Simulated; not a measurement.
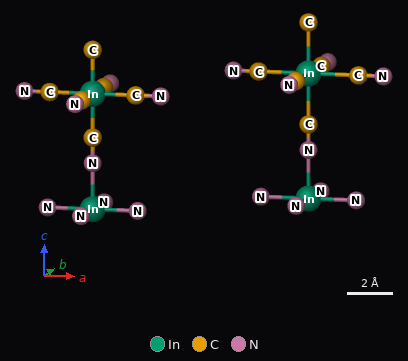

Two geometries of a crystal of InC₃N₃ (a generated structure, set up in Fm-3m) (coarse preliminary run), drawn at one scale. One is the start of a relaxation, the other its converged end. A ball-and-stick model of the atoms within 4.2 Å of the atom that moves most (axes of the conventional cell (4 times the calculation's cell)), seen slightly off an axis. Lengths and directions refer to the drawn axes.

The calculation used DFT PBE, scalar-relativistic, plane waves, PAW. Set-up: plane-wave cutoff 420 eV; k-point mesh 4 × 4 × 4; occupations gaussian; smearing width 0.1 eV; no spin polarisation; cell and atoms relaxed; force threshold 0.04 eV/Å; at most 70 steps.

Which geometry has the lower energy?

The right one is the relaxed one. Over 5 accepted moves (7 points after the start) the energy falls by 5.241 eV per cell of the calculation. The largest force component goes from 6.3 to 0.034 eV/Å. Pressure: 16.45 GPa at the start and 0.30 GPa at the end. At 2 points the geometry stayed and the basis and grid were re-selected for the new cell (energy shift of 0.355 eV per cell of the calculation at most each time). The largest moves relative to the cell, 0.16 Å, are those of C atoms. By element the largest moves are C 0.16 Å, N 0.05 Å. In stays in place. Cell: a = b = c 10.537 → 11.412 Å (+8.3 %). Volume +27.1 %. Near-neighbour distances that change, for instance: C–In 2.001 → 2.326 Å, In–N 2.098 → 2.218 Å, C–N 1.170 → 1.163 Å. The space group stays Fm-3m (No. 225). The run took 60 s on 1 thread of AMD EPYC 7B13 (Zen 3), with other jobs on the host, peak memory 0.66 GiB.
